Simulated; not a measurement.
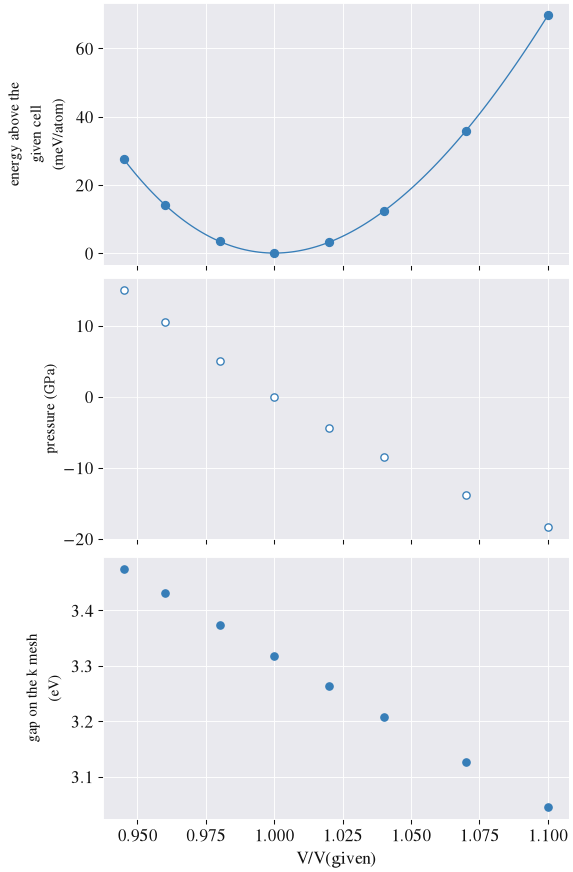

Plotted: energy above the given cell, pressure and gap on the k mesh against V/V(given) for ZrO₂, space group Fm-3m (No. 225) (cell built by us, not taken from a database).

Cell as given: a = 3.617 Å, b = 3.617 Å, c = 3.617 Å, α = 60.00°, β = 60.00°, γ = 60.00°; 3 atoms.

How it was computed, with an electronic-structure code: plane-wave density functional theory, PAW datasets, Gaussian smearing 0.05 eV: equation of state, the given cell scaled in volume with shape and atoms relaxed at each volume (as far as symmetry leaves them free); third-order Birch-Murnaghan fit. Level: PBE, no spin polarisation.

PAW set soft_2; wave cutoff 420 eV; k mesh 12×12×12.

V(given) is 11.16 Å³/atom.

Give the fitted equation-of-state parameters.

A third-order Birch–Murnaghan fit gives V0 = 11.16 Å³/atom, B0 = 236 GPa and B′ = 4.2.

Read off the course of the pressure.

It falls from 15.1 GPa at V/V(given) 0.945 to −18.4 GPa at 1.100, and changes sign near 1.000.

The computed values:

```
V/V(given)  energy above the given cell (meV/atom)  pressure (GPa)  gap on the k mesh (eV)
     0.945                                   27.53            15.1                   3.474
     0.960                                   14.22            10.5                   3.431
     0.980                                    3.46             5.0                   3.374
     1.000                                    0.00             0.0                   3.317
     1.020                                    3.22            -4.5                   3.264
     1.040                                   12.31            -8.5                   3.208
     1.070                                   35.84           -13.9                   3.126
     1.100                                   69.67           -18.4                   3.045
```

Timing: 8 of the runs behind this (PBE single point; inputs of 3 atoms) needed 0.98 to 11 s of wall time each (median 1.1 s), on 2 threads of Arm Neoverse V1. Launch command: `dft run input.yaml --threads 2 --pin off --max-ram 2662MiB --backend cpu --events-out ev --progress --plain --runs-dir out`. The hosts were shared with other jobs. The program was a development build.
